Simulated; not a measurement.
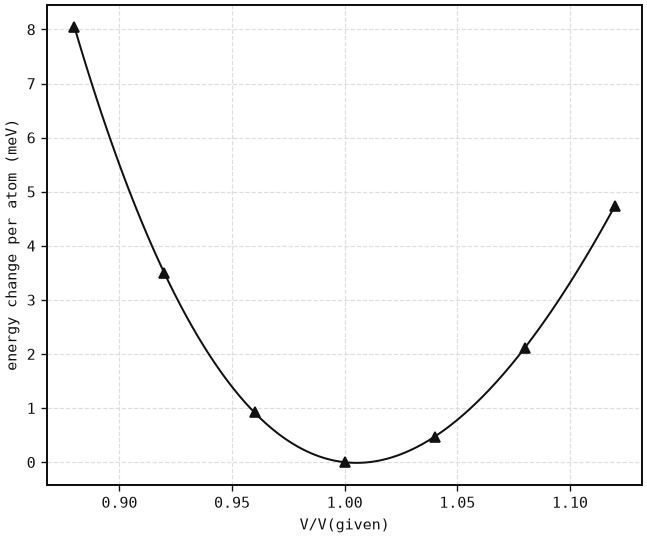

The plot gives the computed energy change per atom against V/V(given) for Rb, space group Fd-3m (No. 227).

Starting cell:
```yaml
crystal:
  lattice:
    - [0.00000, 5.19796, 5.19796]
    - [5.19796, 0.00000, 5.19796]
    - [5.19796, 5.19796, 0.00000]
  atoms:
    - { symbol: Rb, position: [0.12500, 0.12500, 0.12500] }
    - { symbol: Rb, position: [0.87500, 0.87500, 0.87500] }
```

Computed with an electronic-structure code: plane-wave DFT, scalar-relativistic PAW made under PBE with cores redone for the functional, no dispersion; the given relaxed cell is scaled uniformly, energy at zero smearing counts from the unscaled cell, pressure at the given Fermi-Dirac smearing is positive in compression. Level: PBE, no spin polarisation.

- wave cutoff: 420 eV
- smearing width: 0.1 eV
- k mesh: 6×6×6

V(given) is 140.44 Å³/atom.

From this curve and the settings, what does the calculation give for the pressure at the same points?

The pressure falls from 0.16 GPa at V/V(given) 0.88 to −0.09 GPa at 1.12, and changes sign near 1.01.

```tsv
V/V(given)	pressure (GPa)
0.88	0.16
0.92	0.10
0.96	0.05
1.00	0.01
1.04	-0.03
1.08	-0.06
1.12	-0.09
```

Time and hardware: 7 timed runs behind this (PBE equation of state; inputs of 2 atoms) took 3.2 to 8.4 s of wall time each (median 6.3 s), on one thread of Intel Xeon Platinum 8259CL (Skylake/Cascade Lake). The hosts were shared, and the program was a development build.
